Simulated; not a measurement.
## InGa$_{3}$P$_{4}$: geometry relaxation (part 2 of 2)

Continued. System: InGa$_{3}$P$_{4}$ (I-42m, 8 atoms in the cell). Method: DFT, r2SCAN, plane waves, PAW, no spin polarisation; cutoff 500 eV, 6×6×6 k-mesh, Fermi–Dirac smearing of 0.02 eV. The structure was built on a prototype by a generator; it need not be a known phase. The geometry comes from this level: PBE.

Geometry of the input (Å; fractional positions):
```
-2.8104  2.8104  5.6100
2.8104  -2.8104  5.6100
2.8104  2.8104  -5.6100
Ga 0.7500  0.2500  0.5000
P  0.1329  0.6069  0.0000
Ga 0.5000  0.5000  0.0000
P  0.8671  0.8671  0.4739
Ga 0.2500  0.7500  0.5000
P  0.6069  0.1329  -0.0000
In 0.0000  0.0000  0.0000
P  0.3931  0.3931  0.5261
```

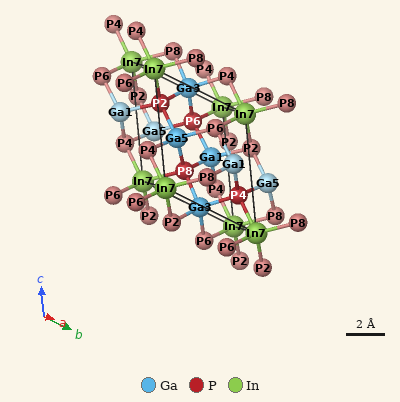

Fig. 1: The geometry at step 2 of the log (ball-and-stick view of the reduced cell, seen at an oblique angle; neighbours outside the cell are drawn fainter; atoms are numbered from 1 in the order of the input).

**The program's output, continued**
```
relax step   4: F+E_penalty+E_count = -20023.07254812 eV  Δ(F+E_penalty+E_count) = -2.920e-5 eV  max|allowed force component| = 3.175e-4 eV/Å  Δτ_max = 0.0012 Å  P = +0.000 GPa  Ω = 172.177 Å³  energy of the carried Pulay correction = +1.082e-3 eV  (4 SCF iters, dr2 threshold 1.53e-8 eV, accepted)
Basis set: ecut = 500 eV, 4341 PW (Γ), exchange–correlation on 200×200×200 points (64 copies of the dense FFT grid, shifted against one another)
Initial wavefunctions: pseudopotential atomic-orbital guess (no wavefunctions were taken with the density)
iter 1 solved again at ethr=6.92e-7 eV; its pass at ethr=3.10e-3 eV (dr2=4.98e-4 eV) is discarded
SCF iter   1: F=—  HF=-20023.071549 eV  |F-HF|=—  |Δ(HF+E_count)|=         —  Δρ=3.01e-5  dr2=5.04e-7  dr2_τ=4.71e-7  ethr=6.92e-7  ⟨swp⟩=3.5  Hψ=9805  notcnv=0
eigensolver tolerance schedule: the retry pair's looser diagonalisation over-reported the residual by 986.79 of it (diagonalisation noise at 0.28 of the residual, at the tolerance the schedule requests for it); recorded, not acted on — ethr = c·dr2/N_el stays at c = 1.0e-1
preconditioner: auto → Resta (q_TF=auto, 2.359 Å⁻¹)  ε∞=3.8  [insulator: Δε(μ)=1.779 eV  Ē_g=14.397 eV  σ=0.020 eV  W_gap=1.00  n_scr=36 (ndim 8)  ℏωp=24.0 eV  f_vac=0.009  D(μ)=0.00/eV (n_scr^D=0)  ε∞_Penn≈3.8]
SCF iter   2: F=—  HF=-20023.071543 eV  |F-HF|=—  |Δ(HF+E_count)|=   5.83e-6  Δρ=2.30e-5  dr2=4.19e-7  dr2_τ=1.89e-8  ethr=7.01e-10  ⟨swp⟩=2.8  Hψ=2579  notcnv=0
SCF iter   3: F=—  HF=-20023.071543 eV  |F-HF|=—  |Δ(HF+E_count)|=   1.16e-7  Δρ=3.68e-6  dr2=1.14e-8  dr2_τ=2.02e-9  ethr=5.82e-10  ⟨swp⟩=2.0  Hψ=2373  notcnv=0
SCF iter   4: F=—  HF=-20023.071543 eV  |F-HF|=—  |Δ(HF+E_count)|=   3.15e-8  Δρ=1.19e-6  dr2=1.97e-9  dr2_τ=2.22e-11  ethr=1.58e-11  ⟨swp⟩=2.0  Hψ=2400  notcnv=0
SCF iter   5: F=—  HF=-20023.071543 eV  |F-HF|=—  |Δ(HF+E_count)|=  9.68e-10  Δρ=5.34e-7  dr2=2.29e-10  dr2_τ=6.75e-12  ethr=2.73e-12  ⟨swp⟩=2.0  Hψ=2400  notcnv=0
SCF iter   6: F=-20023.071543 eV  HF=-20023.071543 eV  |F-HF|=7.28e-12  |Δ(HF+E_count)|=  7.28e-12  Δρ=1.86e-7  dr2=2.98e-11  dr2_τ=6.72e-13  ethr=1.00e-12  ⟨swp⟩=5.0  Hψ=4446  notcnv=0
SCF 5 converged in 6 iterations: F = -20023.071543 eV  dr2 = 2.98e-11
relax step   5: F+E_penalty+E_count = -20023.07154315 eV  Δ(F+E_penalty+E_count) = +1.005e-3 eV  max|allowed force component| = 3.245e-4 eV/Å  Δτ_max = 0.0000 Å  P = -0.004 GPa  Ω = 172.177 Å³  stress off target by 4.17e-3 GPa  SCF on the basis re-selected at this cell (its energy is not comparable with the rows above)  (6 SCF iters)
```

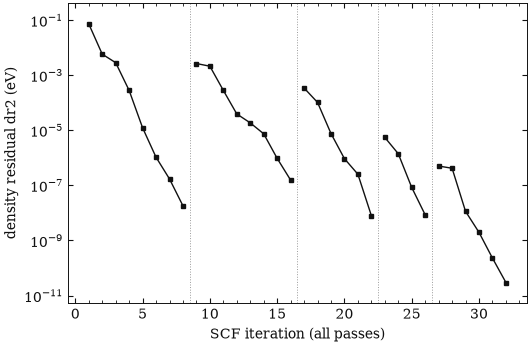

Fig. 2: Convergence of the self-consistent field: density residual dr2 against the SCF iteration. The dotted lines part the SCF passes of the relaxation: geometry steps, rejected trials and re-solves on a re-selected basis. The 5 passes take 4 to 8 iterations each, 32 in all.

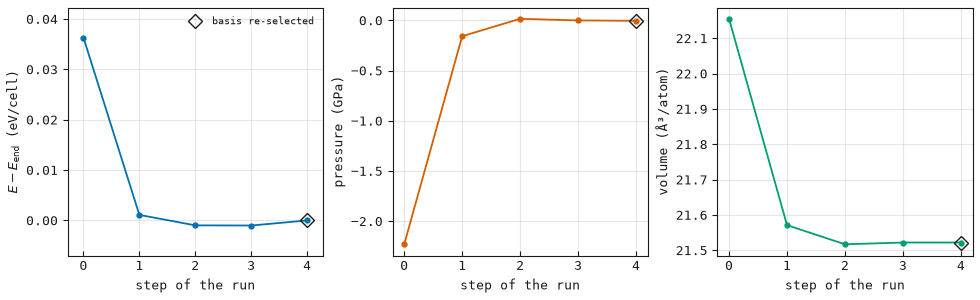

Fig. 3: Progress of the relaxation, step by step (the first geometry is step 0 here and step 1 in the log).

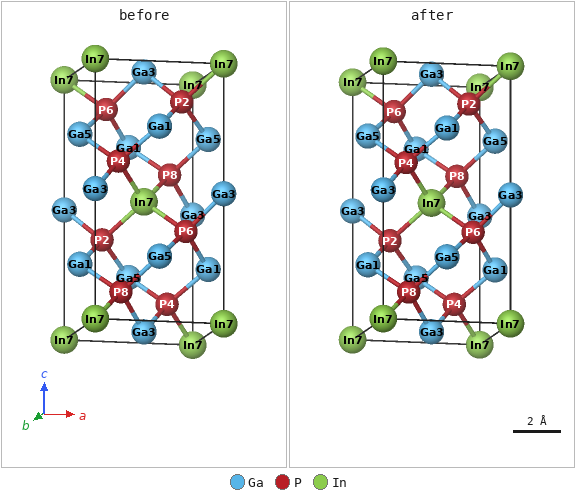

Fig. 4: Before (left) and after (right) the relaxation, at one scale (ball-and-stick view of the cell 2 times as large as that of the calculation, set on its symmetry axes, seen at an oblique angle). Over 3 geometry steps the energy falls by 37.3 meV per cell of the calculation. Largest force component: 0.0088 eV/Å at the start, 0.00032 eV/Å at the end. The pressure goes from −2.23 to 0.00 GPa. The atoms keep their places relative to the cell (all moves are under 0.005 Å). Cell: a = b 5.621 → 5.567 Å (−1.0 %), c 11.220 → 11.111 Å (−1.0 %). Volume −2.9 %. Distances before and after: Ga3–P4 2.383 → 2.359 Å, Ga1–P2 2.402 → 2.378 Å, In7–P8 2.550 → 2.528 Å. The space group stays I-42m (No. 121). A last SCF at the same geometry on a re-selected plane-wave basis shifts the energy by +1.0 meV per cell of the calculation. (Atoms are counted from 1 in the order of the input.)

```
basis re-selected at this cell: Δ(F+E_penalty+E_count) = +1.005e-3 eV, ΔP = -0.004 GPa vs the last step (what re-selecting the basis moved, of the pressure what is left beyond the Pulay correction that the steps carried, after the strain that the cell walked since its last selection, with what the two solves' SCF thresholds leave and, on support functions, any second-order correction that the steps lacked; it is no measure of the basis error at this ecutwfc). The dense FFT grid was sized anew with the basis: this SCF ran on 50×50×50 points, the steps before it on 54×54×54, so part of this shift can come from that change (see relax.cell in the input reference). This SCF's stress stands 4.17e-3 GPa from its target on what of the cell is left free (relax.cell.stress_tol is 5.00e-2 GPa) and its largest allowed force component is 3.25e-4 eV/Å (relax.f_tol is 5.00e-3 eV/Å): within both
SCF converged after 6 iterations
Free energy (F): -20023.071543 eV
Harris-Foulkes:  -20023.071543 eV  (|F-HF|=7.28e-12)
Internal energy: -20023.071543 eV  (E = F + TS)
E sigma→0 (E₀):  -20023.071543 eV
Fermi energy:    7.742820 eV
--- Per-component energies (eV) ---
  E_band       = -266.267381
  E_kinetic    = 868.939844
  E_local      = -8041.604283  (includes V_loc(G=0)·N_el)
  E_nonlocal   = 1783.202729
  E_hartree    = 3631.305589
  E_xc         = -621.543576
  E_vxc        = -545.141077  (∫ρ·V_xc dr)
  E_paw        = -12501.395801  (= ΣΔE_a)
  E_vpaw       = -1622.518251  (= ΣTr[D̂ρ^β])
  E_aug_tail   = -0.000113  (compensation charges beyond the density's cutoff)
  E_vtau       = 28.242544  (kinetic-family band-sum trace: ∫τ·v_τ [+ j·A + Jᵃ·Aᵃ] dr)
  E_ewald      = -5140.618901
  E_core_change = -1.357032  (= ΣΔE_core)
  E_smearing   = -0.000000  (= −TS)
  E_closure    = -0.000000  (closes the sum)
  Σ components = -20023.071543   (vs F -20023.071543, Δ=0.00e0)
--- Forces (eV/Å), atoms counted from 1 ---
  atom   1  Ga     0.00000000    -0.00000000    -0.00000000
  atom   2  P      0.00022586    -0.00022586    -0.00032453
  atom   3  Ga     0.00000000     0.00000000    -0.00000000
  atom   4  P      0.00022586     0.00022586     0.00032453
  atom   5  Ga     0.00000000     0.00000000    -0.00000000
  atom   6  P     -0.00022586     0.00022586    -0.00032453
  atom   7  In     0.00000000     0.00000000    -0.00000000
  atom   8  P     -0.00022586    -0.00022586     0.00032453
  max |Σ_I F_I| component: 2.43e-17 eV/Å
--- Stress (GPa, compression-positive) ---
       -0.003735       0.000000       0.000000
        0.000000      -0.003735      -0.000000
        0.000000       0.000000      -0.004174
  P = ⅓ Tr σ = -0.0039 GPa (-0.039 kbar)
--- Relaxed structure (4 steps of the walk, 4 accepted, 1 SCFs on fresh bases) ---
  F+E_penalty+E_count = -20023.07154315 eV   max|allowed force component| = 3.245e-4 eV/Å   (the final SCF, on the basis selected at the relaxed cell)
  cell:  # Å, volume = 172.1773 Å³
    - [-2.7834816796223216, 2.7834816796223216, 5.555704154701905]
    - [2.7834816796223216, -2.7834816796223216, 5.555704154701905]
    - [2.7834816796223216, 2.7834816796223216, -5.555704154701905]
  atoms:
    - { symbol: Ga, position: [0.75, 0.25, 0.5] }
    - { symbol: P, position: [0.13314937396334073, 0.6064081504141022, 0.0] }
    - { symbol: Ga, position: [0.5, 0.5, 6.027789319812191e-22] }
    - { symbol: P, position: [0.8668506260366594, 0.8668506260366594, 0.4732587764507615] }
    - { symbol: Ga, position: [0.25, 0.75, 0.5] }
    - { symbol: P, position: [0.6064081504141022, 0.13314937396334073, 0.0] }
    - { symbol: In, position: [2.953616766705898e-20, -2.89333887350787e-20, 6.027789319802802e-22] }
    - { symbol: P, position: [0.39359184958589777, 0.39359184958589777, 0.5267412235492385] }
```

**Trajectory as extended XYZ (Å, eV, eV/Å), 5 frames, from step=1 to step=5**
```
8
Lattice="-2.8104 2.8104 5.6100 2.8104 -2.8104 5.6100 2.8104 2.8104 -5.6100" Properties=species:S:1:pos:R:3:forces:R:3 step=1 energy=-20023.03521 pressure_GPa=-2.23
Ga    0.0000    2.8104    2.8050    0.0000   0.0000   0.0000
P     1.3319   -1.3319    4.1503   -0.0088   0.0088  -0.0005
Ga    0.0000    0.0000    5.6100    0.0000   0.0000   0.0000
P     1.3319    1.3319    7.0697   -0.0088  -0.0088   0.0005
Ga    2.8104    0.0000    2.8050    0.0000   0.0000   0.0000
P    -1.3319    1.3319    4.1503    0.0088  -0.0088  -0.0005
In    0.0000    0.0000    0.0000    0.0000   0.0000   0.0000
P     1.4785    1.4785    1.4597    0.0088   0.0088   0.0005
8
Lattice="-2.7855 2.7855 5.5603 2.7855 -2.7855 5.5603 2.7855 2.7855 -5.5603" Properties=species:S:1:pos:R:3:forces:R:3 step=2 energy=-20023.07044 pressure_GPa=-0.16
Ga    0.0000    2.7855    2.7802    0.0000   0.0000   0.0000
P     1.3235   -1.3235    4.1167   -0.0611   0.0611  -0.0616
Ga    0.0000    0.0000    5.5603    0.0000   0.0000   0.0000
P     1.3235    1.3235    7.0039   -0.0611  -0.0611   0.0616
Ga    2.7855    0.0000    2.7802    0.0000   0.0000   0.0000
P    -1.3235    1.3235    4.1167    0.0611  -0.0611  -0.0616
In    0.0000    0.0000    0.0000    0.0000   0.0000   0.0000
P     1.4620    1.4620    1.4436    0.0611   0.0611   0.0616
8
Lattice="-2.7832 2.7832 5.5557 2.7832 -2.7832 5.5557 2.7832 2.7832 -5.5557" Properties=species:S:1:pos:R:3:forces:R:3 step=3 energy=-20023.07252 pressure_GPa=0.02
Ga    0.0000    2.7832    2.7779    0.0000   0.0000   0.0000
P     1.3170   -1.3170    4.1077    0.0014  -0.0014   0.0157
Ga    0.0000    0.0000    5.5557    0.0000   0.0000   0.0000
P     1.3170    1.3170    7.0038    0.0014   0.0014  -0.0157
Ga    2.7832    0.0000    2.7779    0.0000   0.0000   0.0000
P    -1.3170    1.3170    4.1077   -0.0014   0.0014   0.0157
In    0.0000    0.0000    0.0000    0.0000   0.0000   0.0000
P     1.4661    1.4661    1.4481   -0.0014  -0.0014  -0.0157
8
Lattice="-2.7835 2.7835 5.5557 2.7835 -2.7835 5.5557 2.7835 2.7835 -5.5557" Properties=species:S:1:pos:R:3:forces:R:3 step=4 energy=-20023.07255 pressure_GPa=0.00
Ga    0.0000    2.7835    2.7779    0.0000   0.0000   0.0000
P     1.3173   -1.3173    4.1088    0.0002  -0.0002  -0.0003
Ga    0.0000    0.0000    5.5557    0.0000   0.0000   0.0000
P     1.3173    1.3173    7.0026    0.0002   0.0002   0.0003
Ga    2.7835    0.0000    2.7779    0.0000   0.0000   0.0000
P    -1.3173    1.3173    4.1088   -0.0002   0.0002  -0.0003
In    0.0000    0.0000    0.0000    0.0000   0.0000   0.0000
P     1.4662    1.4662    1.4469   -0.0002  -0.0002   0.0003
8
Lattice="-2.7835 2.7835 5.5557 2.7835 -2.7835 5.5557 2.7835 2.7835 -5.5557" Properties=species:S:1:pos:R:3:forces:R:3 step=5 energy=-20023.07154 pressure_GPa=-0.00
Ga    0.0000    2.7835    2.7779    0.0000   0.0000   0.0000
P     1.3173   -1.3173    4.1088    0.0002  -0.0002  -0.0003
Ga    0.0000    0.0000    5.5557    0.0000   0.0000   0.0000
P     1.3173    1.3173    7.0026    0.0002   0.0002   0.0003
Ga    2.7835    0.0000    2.7779    0.0000   0.0000   0.0000
P    -1.3173    1.3173    4.1088   -0.0002   0.0002  -0.0003
In    0.0000    0.0000    0.0000    0.0000   0.0000   0.0000
P     1.4662    1.4662    1.4469   -0.0002  -0.0002   0.0003
```

Timing: the r2SCAN relaxation behind this (8 atoms in its input) took 19 s (wall time) on 4 threads of AMD EPYC 9R45 (Zen 5), with a peak memory of 1.3 GiB. Launch command: `dft run input.yaml --threads 4 --pin off --max-ram 6451MiB --backend cpu --events-out ev --progress --plain --runs-dir out`. The host was shared, so the time is rough. The program was a development build.
